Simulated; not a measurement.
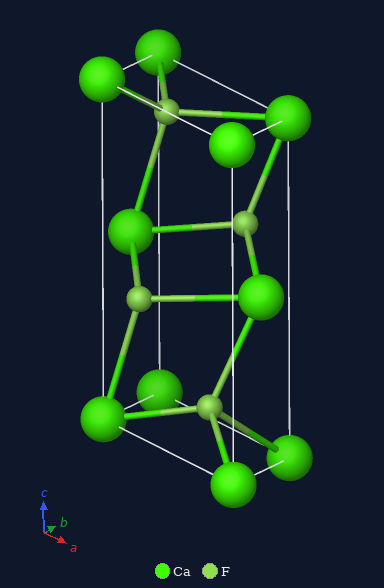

We look at a ball-and-stick model of the crystal slightly off an axis. The lines enclose the unit cell; boundary atoms appear with their images. Cell: a = 3.66 Å, b = 3.81 Å, c = 6.58 Å, α = 90.92°, β = 103.98°, γ = 118.11°.

The model is a known structure type with the cell strained and the atoms shaken on purpose; its atoms and cell weren't optimised. It was the input of a calculation with the program.

### What is this?

This is CaF2. The structure is triclinic, space group P1. It is a distorted form of a face-centred cubic structure, space group Fm-3m (No. 225) within 0.45 Å: fluorite (CaF₂ type). Cell content 2 Ca, 4 F; Z = 2. Ca sits among eight F in a distorted cubic arrangement at about 2.1 to 2.6 Å. F is linked to four Ca in a distorted tetrahedral arrangement at about 2.1 to 2.6 Å. The bonds build a three-dimensional framework.

Level of theory and settings: DFT, PAW plane waves, PBE, 420 eV cutoff, k-points about 0.33 Å⁻¹ apart, Fermi-Dirac smearing of 0.054 eV, no spin polarisation.

### Metal or not?

An insulator at this level, with a gap of 7.38 eV on the k-mesh.

### What does a Bader analysis give?

Ca +1.65 e; F -0.82 e.

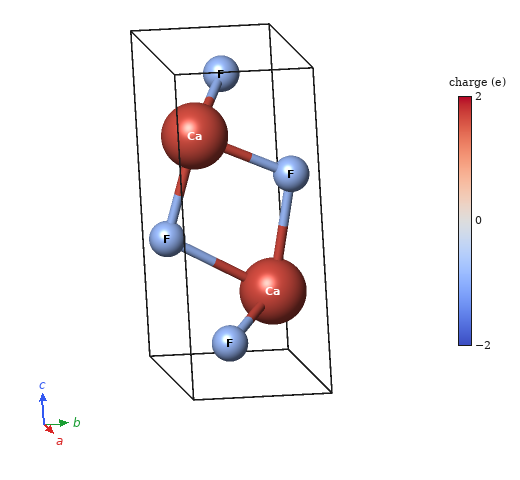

The atoms coloured by those charges. The run's cell of 6 atoms is drawn in a reduced setting, so axes and origin can differ from the first picture.

### Does this geometry sit at a stationary point of the energy?

No. The largest force is 1.43 eV/Å. The pressure is 9.1 GPa, so the cell would expand. The stress isn't hydrostatic: its largest component is 12.2 GPa in size.

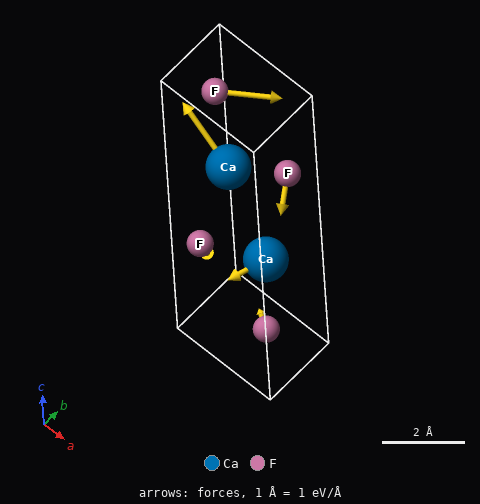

The forces as arrows. The run's cell of 6 atoms is drawn in a reduced setting, so axes and origin can differ from the first picture.

Timing: the run behind this (6 atoms in its input) took 22 s (wall time) on 2 threads (processor not recorded). The program was a development build.
